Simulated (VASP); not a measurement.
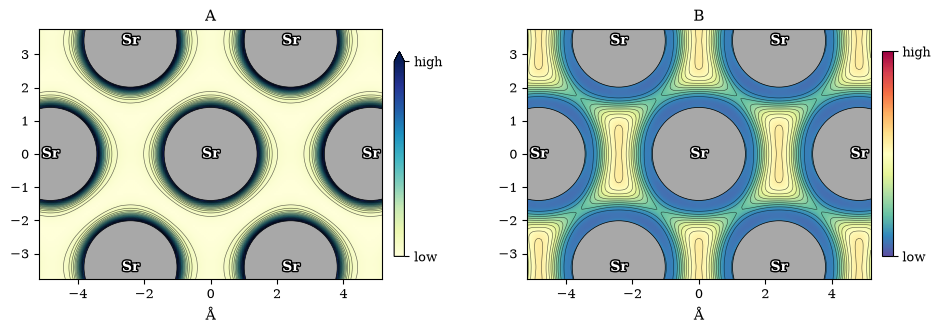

Sr: 2 fields on the (11̄0) plane of the conventional cell, with unlabelled colour scales. Grey discs cover the atomic cores.

Space group Im-3m; a generated structure, not necessarily the stable one.

Computed with VASP 6.6.1, Kohn-Sham DFT of a periodic cell, PBE, VASP PAW PBE potentials, recommended.

Q: The panels show electron localisation function and valence pseudo-density in some order. Assign them.

A: Panel A: valence pseudo-density. Panel B: electron localisation function. From the grid: Sr–Sr (4.18 Å): the density is about 0.04 e/Å³ at the midpoint; the ELF is about 0.20 at the midpoint: no shared electron pair shows on this line.

The PBE single point behind this took 4.9 s of wall time on one MPI rank of Intel Xeon 6975P-C (Granite Rapids). Command: `mpirun -np 1 vasp_std > vasp.out`. The host was shared with other jobs.
